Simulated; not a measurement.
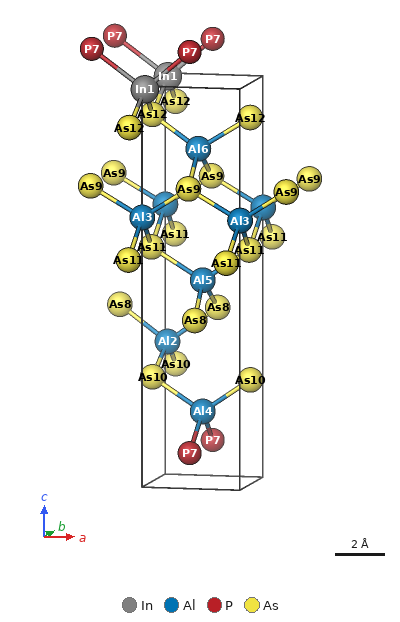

The structure as given in the input (ball-and-stick view of the cell of the calculation, seen slightly off an axis; bonded neighbours outside the cell are drawn too; atoms are numbered from 1 in the order of the input).

**Two runs on InAl5PAs5**

System: InAl5PAs5 (interface cell, 12 atoms in the cell).
Method of run 1: DFT, PBEsol, PAW, plane waves.

Text and figures count atoms from 1; the logs count them from 0 in places.

**The input, run 1**
```yaml
crystal:
  lattice:
    - [2.939005, 2.939005, 0.000000]
    - [-2.939005, 2.939005, 0.000000]
    - [0.000000, 0.000000, 16.741917]
  atoms:
    - { symbol: In, position: [0.029042, 0.999899, 0.991749] }
    - { symbol: Al, position: [0.030852, 0.974589, 0.331446] }
    - { symbol: Al, position: [0.004249, 0.994212, 0.672388] }
    - { symbol: Al, position: [0.505377, 0.488312, 0.176615] }
    - { symbol: Al, position: [0.508676, 0.476573, 0.504046] }
    - { symbol: Al, position: [0.469253, 0.451367, 0.832258] }
    - { symbol: P, position: [0.482239, 0.019540, 0.087911] }
    - { symbol: As, position: [0.536474, 0.006740, 0.419295] }
    - { symbol: As, position: [0.486973, 0.948591, 0.748817] }
    - { symbol: As, position: [0.984150, 0.525620, 0.257712] }
    - { symbol: As, position: [0.977854, 0.505347, 0.582138] }
    - { symbol: As, position: [0.983109, 0.522412, 0.911827] }
kpoints:
  mp_grid: { grid: [4, 4, 1] }
hamiltonian:
  xc: pbesol
scf:
  occupations: { method: fermi_dirac, width: 0.01 }
output:
  forces: true
  eigenvalues: true
  stress: true
  populations: true
```

Launched with:
```bash
dft run in.yaml --threads 8 --pin off --max-ram 13300MiB --runs-dir r --events-out ev --progress --plain
```

Hardware: 8 threads of Intel Xeon @ 2.50GHz, 14 GiB of memory available, shared host.

**Output, shortened to warnings, some set-up lines, iterations and results (run 1)**
```
Basis set: ecut = 420 eV, 5599 PW (Γ), exchange–correlation on 60×60×240 points (8 copies of the dense FFT grid, shifted against one another)
Symmetry: 1 space group operations
k-points: 10 of 16 (time reversal used)
Initial density: superposition of atomic densities (neutral atoms: chi_scale 0, normalization atom), corrected by the library's trained network
[...]
SCF iter   1: F=—  HF=-32956.482495 eV  |F-HF|=—  |Δ(HF+E_count)|=         —  Δρ=3.03e-3  dr2=4.44e-2  ethr=1.77e-3  ⟨swp⟩=7.9  Hψ=2856  notcnv=0  defer=1
SCF iter   2: F=—  HF=-32956.466313 eV  |F-HF|=—  |Δ(HF+E_count)|=   1.62e-2  Δρ=1.55e-3  dr2=1.15e-2  ethr=4.11e-5  ⟨swp⟩=3.4  Hψ=1156  notcnv=0  defer=56
SCF iter   3: F=—  HF=-32956.464317 eV  |F-HF|=—  |Δ(HF+E_count)|=   2.00e-3  Δρ=4.69e-4  dr2=1.95e-3  ethr=1.07e-5  ⟨swp⟩=3.0  Hψ=888  notcnv=0  defer=56
SCF iter   4: F=—  HF=-32956.464286 eV  |F-HF|=—  |Δ(HF+E_count)|=   3.08e-5  Δρ=1.67e-4  dr2=2.80e-4  ethr=1.81e-6  ⟨swp⟩=2.4  Hψ=811  notcnv=0  defer=56
SCF iter   5: F=—  HF=-32956.464322 eV  |F-HF|=—  |Δ(HF+E_count)|=   3.66e-5  Δρ=7.32e-5  dr2=2.55e-5  ethr=2.59e-7  ⟨swp⟩=3.2  Hψ=1156  notcnv=0  defer=56
SCF iter   6: F=—  HF=-32956.464420 eV  |F-HF|=—  |Δ(HF+E_count)|=   9.80e-5  Δρ=1.97e-5  dr2=2.68e-6  ethr=2.36e-8  ⟨swp⟩=2.0  Hψ=1110  notcnv=0  defer=56
SCF iter   7: F=—  HF=-32956.464421 eV  |F-HF|=—  |Δ(HF+E_count)|=   7.67e-7  Δρ=6.42e-6  dr2=2.84e-7  ethr=2.48e-9  ⟨swp⟩=2.1  Hψ=1095  notcnv=0  defer=56
SCF iter   8: F=-32956.464421 eV  HF=-32956.464421 eV  |F-HF|=1.17e-8  |Δ(HF+E_count)|=   1.43e-7  Δρ=2.22e-6  dr2=3.23e-8  ethr=9.26e-11  ⟨swp⟩=12.7  Hψ=3073  notcnv=0
SCF 1 converged in 8 iterations: F = -32956.464421 eV  dr2 = 3.23e-8
SCF converged after 8 iterations
Free energy (F): -32956.464421 eV
Harris-Foulkes:  -32956.464421 eV  (|F-HF|=1.17e-8)
Internal energy: -32956.464421 eV  (E = F + TS)
E sigma→0 (E₀):  -32956.464421 eV
Fermi energy:    6.685850 eV
--- Per-component energies (eV) ---
  E_band       = -1445.921249
  E_kinetic    = 941.179870
  E_local      = -12959.148867  (includes V_loc(G=0)·N_el)
  E_nonlocal   = -2886.795271
  E_hartree    = 6667.311002
  E_xc         = -861.203163
  E_vxc        = -698.179164  (∫ρ·V_xc dr)
  E_paw        = -15879.319120  (= ΣΔE_a)
  E_vpaw       = 822.398872  (= ΣTr[D̂ρ^β])
  E_aug_tail   = 0.000054  (compensation charges beyond the density's cutoff)
  E_ewald      = -7983.698764
  E_core_change = 5.209837  (= ΣΔE_core)
  E_smearing   = -0.000000  (= −TS)
  E_closure    = -0.000000  (closes the sum)
  Σ components = -32956.464421   (vs F -32956.464421, Δ=0.00e0)
--- Forces (eV/Å), atoms counted from 1 ---
  atom   1  In    -1.54106615     0.38593060     2.18933071
  atom   2  Al    -1.51856408     1.69346304     1.80075187
  atom   3  Al    -0.65130022    -0.37621538    -1.16681445
  atom   4  Al    -1.05401074    -0.15757321    -1.38893868
  atom   5  Al    -1.28197639    -0.15066066    -0.62112426
  atom   6  Al     0.15112780     0.39392825    -0.23009953
  atom   7  P      1.26650890     0.42594097     0.82740486
  atom   8  As     0.40963990    -0.93174778    -0.36972252
  atom   9  As     0.17672019     0.66191089     0.55630932
  atom  10  As     2.12742673    -1.14585249    -1.08537163
  atom  11  As     1.13804810     0.66316039     1.09371735
  atom  12  As     0.77744621    -1.46228574    -1.60541951
  max |Σ_I F_I| component: 2.35e-5 eV/Å
--- Stress (GPa, compression-positive) ---
       -2.120529      -0.663860      -0.483831
       -0.663860      -1.474585       2.789699
       -0.483823       2.789700      -0.486568
  P = ⅓ Tr σ = -1.3606 GPa (-13.606 kbar)
--- Löwdin populations: 12 sites ---
  site symbol       q [e]
     0     In     12.7135
     1     Al      2.5908
     2     Al      2.6178
     3     Al      2.6129
     4     Al      2.6033
     5     Al      2.6064
     6      P      5.2905
     7     As     15.3376
     8     As     15.3362
     9     As     15.3610
    10     As     15.3367
    11     As     15.2909
  spilling = 0.002801 (of n_electrons = 108.000000)
```

For run 2 the input was changed thus:
```diff
-  occupations: { method: fermi_dirac, width: 0.01 }
+  occupations: { method: fermi_dirac, width: 0.03 }
+  max_iter: 100
-  populations: true
```

How does run 2 compare with run 1?

The energy doesn't change within 0.01 meV per atom. The number of SCF iterations is the same. On the same kind of shared host run 2 took about 0.69 times as long.

**Output, shortened to warnings, some set-up lines, iterations and results (run 2)**
```
Basis set: ecut = 420 eV, 5599 PW (Γ), exchange–correlation on 60×60×240 points (8 copies of the dense FFT grid, shifted against one another)
Symmetry: 1 space group operations
k-points: 10 of 16 (time reversal used)
Initial density: superposition of atomic densities (neutral atoms: chi_scale 0, normalization atom), corrected by the library's trained network
[...]
SCF iter   1: F=—  HF=-32956.482432 eV  |F-HF|=—  |Δ(HF+E_count)|=         —  Δρ=3.03e-3  dr2=4.44e-2  ethr=1.77e-3  ⟨swp⟩=8.0  Hψ=2890  notcnv=0  defer=3
SCF iter   2: F=—  HF=-32956.466316 eV  |F-HF|=—  |Δ(HF+E_count)|=   1.61e-2  Δρ=1.55e-3  dr2=1.15e-2  ethr=4.11e-5  ⟨swp⟩=2.8  Hψ=1140  notcnv=0  defer=47
SCF iter   3: F=—  HF=-32956.464315 eV  |F-HF|=—  |Δ(HF+E_count)|=   2.00e-3  Δρ=4.71e-4  dr2=1.98e-3  ethr=1.07e-5  ⟨swp⟩=2.0  Hψ=803  notcnv=0  defer=37
SCF iter   4: F=—  HF=-32956.464286 eV  |F-HF|=—  |Δ(HF+E_count)|=   2.84e-5  Δρ=1.67e-4  dr2=2.93e-4  ethr=1.83e-6  ⟨swp⟩=2.0  Hψ=752  notcnv=0  defer=37
SCF iter   5: F=—  HF=-32956.464320 eV  |F-HF|=—  |Δ(HF+E_count)|=   3.36e-5  Δρ=7.41e-5  dr2=2.64e-5  ethr=2.71e-7  ⟨swp⟩=2.9  Hψ=1033  notcnv=0  defer=37
SCF iter   6: F=—  HF=-32956.464420 eV  |F-HF|=—  |Δ(HF+E_count)|=   1.01e-4  Δρ=2.04e-5  dr2=3.33e-6  ethr=2.45e-8  ⟨swp⟩=2.0  Hψ=1114  notcnv=0  defer=37
SCF iter   7: F=—  HF=-32956.464421 eV  |F-HF|=—  |Δ(HF+E_count)|=   7.61e-7  Δρ=6.58e-6  dr2=3.49e-7  ethr=3.08e-9  ⟨swp⟩=2.0  Hψ=1103  notcnv=0  defer=37
SCF iter   8: F=-32956.464421 eV  HF=-32956.464421 eV  |F-HF|=1.51e-8  |Δ(HF+E_count)|=   1.53e-7  Δρ=2.30e-6  dr2=3.40e-8  ethr=9.26e-11  ⟨swp⟩=12.0  Hψ=2880  notcnv=0
SCF 1 converged in 8 iterations: F = -32956.464421 eV  dr2 = 3.40e-8
SCF converged after 8 iterations
Free energy (F): -32956.464421 eV
Harris-Foulkes:  -32956.464421 eV  (|F-HF|=1.51e-8)
Internal energy: -32956.464421 eV  (E = F + TS)
E sigma→0 (E₀):  -32956.464421 eV
Entropy (-TS):   -0.000000 eV (-0.000 meV/atom)
Fermi energy:    6.683216 eV
--- Per-component energies (eV) ---
  E_band       = -1445.922056
  E_kinetic    = 941.179874
  E_local      = -12959.149273  (includes V_loc(G=0)·N_el)
  E_nonlocal   = -2886.795835
  E_hartree    = 6667.311449
  E_xc         = -861.203177
  E_vxc        = -698.179181  (∫ρ·V_xc dr)
  E_paw        = -15879.318584  (= ΣΔE_a)
  E_vpaw       = 822.398639  (= ΣTr[D̂ρ^β])
  E_aug_tail   = 0.000054  (compensation charges beyond the density's cutoff)
  E_ewald      = -7983.698764
  E_core_change = 5.209837  (= ΣΔE_core)
  E_smearing   = -0.000000  (= −TS)
  E_closure    = 0.000000  (closes the sum)
  Σ components = -32956.464421   (vs F -32956.464421, Δ=0.00e0)
--- Forces (eV/Å), atoms counted from 1 ---
  atom   1  In    -1.54106597     0.38593031     2.18933046
  atom   2  Al    -1.51856462     1.69346389     1.80075153
  atom   3  Al    -0.65129935    -0.37621574    -1.16681381
  atom   4  Al    -1.05401087    -0.15757315    -1.38894044
  atom   5  Al    -1.28197479    -0.15065973    -0.62112449
  atom   6  Al     0.15112817     0.39392815    -0.23009794
  atom   7  P      1.26650925     0.42594110     0.82740638
  atom   8  As     0.40963905    -0.93174780    -0.36972160
  atom   9  As     0.17671930     0.66191109     0.55630805
  atom  10  As     2.12742717    -1.14585258    -1.08537205
  atom  11  As     1.13804728     0.66315964     1.09371702
  atom  12  As     0.77744640    -1.46228623    -1.60541832
  max |Σ_I F_I| component: 2.48e-5 eV/Å
--- Stress (GPa, compression-positive) ---
       -2.120535      -0.663861      -0.483831
       -0.663860      -1.474591       2.789699
       -0.483824       2.789700      -0.486572
  P = ⅓ Tr σ = -1.3606 GPa (-13.606 kbar)
```

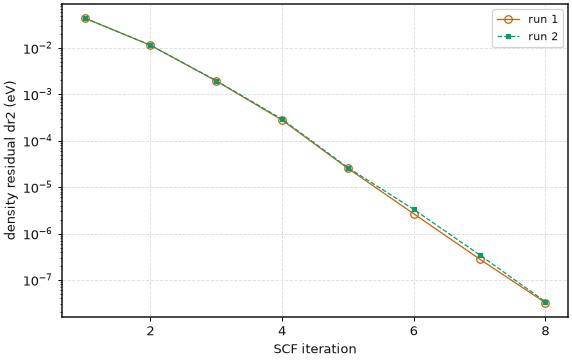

Convergence of the two runs: density residual dr2 against the SCF iteration. Run 1 takes 8 iterations in all, and run 2 takes 8.

**The two runs side by side**

```csv
quantity,run 1,run 2
outcome,converged,converged
free energy per atom (eV),−2746.3720,−2746.3720
largest force (eV/Å),2.901,2.901
SCF iterations,8,8
irreducible k-points,10,10
plane waves at Γ,5599,5599
wall time (shared host),3.5 s,2.4 s
```
